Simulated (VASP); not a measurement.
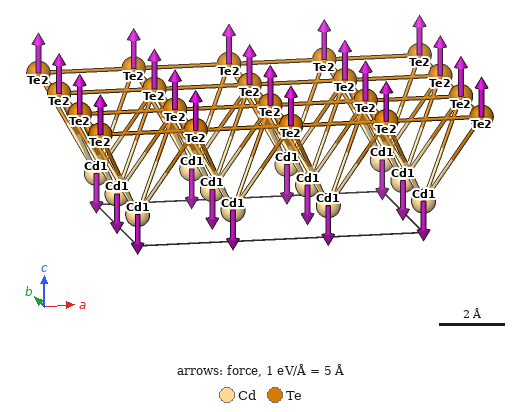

Starting geometry of a free-standing layer of CdTe (a generated structure, set up in P4mm) with the computed forces as purple arrows. A ball-and-stick model of the 3 × 2 repeat of the cell, outlined in the plane, without the vacuum, seen slightly off an axis.

The run lets the atoms move in a fixed cell.

Computed with VASP 6.6.1, Kohn-Sham DFT of a periodic cell, HSE06 with TS, VASP PAW PBE potentials, materialsproject.

Input file:
```
ALGO = Normal ; DIPOL = 0.5 0.5 0.285
EDIFF = 1E-7 ; EDIFFG = -0.01
ENCUT = 520 ; GGA = PE
HFSCREEN = 0.2 ; IBRION = 2
IDIPOL = 3 ; ISIF = 2
ISMEAR = -1 ; ISTART = 1
IVDW = 2 ; LASPH = True
LCHARG = False ; LDIPOL = True
LHFCALC = True ; LREAL = False
LWAVE = False ; NELM = 60
NSW = 60 ; PREC = Accurate
PRECFOCK = Fast ; SIGMA = 0.05
```

Command:
```bash
cat potpaw_PBE.64/Cd/POTCAR potpaw_PBE.64/Te/POTCAR > POTCAR
cp INCAR.step1 INCAR
mpirun -np 1 vasp_std > vasp.out
cp INCAR.step2 INCAR
mpirun -np 1 vasp_std > vasp.out
```

Is this structure relaxed? If not, where do the atoms go?

Answer. It isn't relaxed: the largest force vector, on Cd atoms, is 0.26 eV/Å. The atoms end up moving mostly along the starting forces (cosine between the two patterns 1.00). The largest moves relative to the layer's centre, 0.13 Å, are those of Cd1 and Te2. Cd1 goes along the normal (−c). Largest moves by element: Cd 0.13 Å, Te 0.13 Å. The cell stays as it was. Some distances before and after: Cd1–Te2 3.648 → 3.866 Å. After 4 geometry steps the energy has fallen by 31.7 meV per cell of the calculation. The largest force component goes from 0.26 to 0.0029 eV/Å.

The VASP run behind this (2 atoms in its input) took 54 min (wall time) on one MPI rank of AMD EPYC 7R13 (Zen 3). The host was shared, so the time is rough.
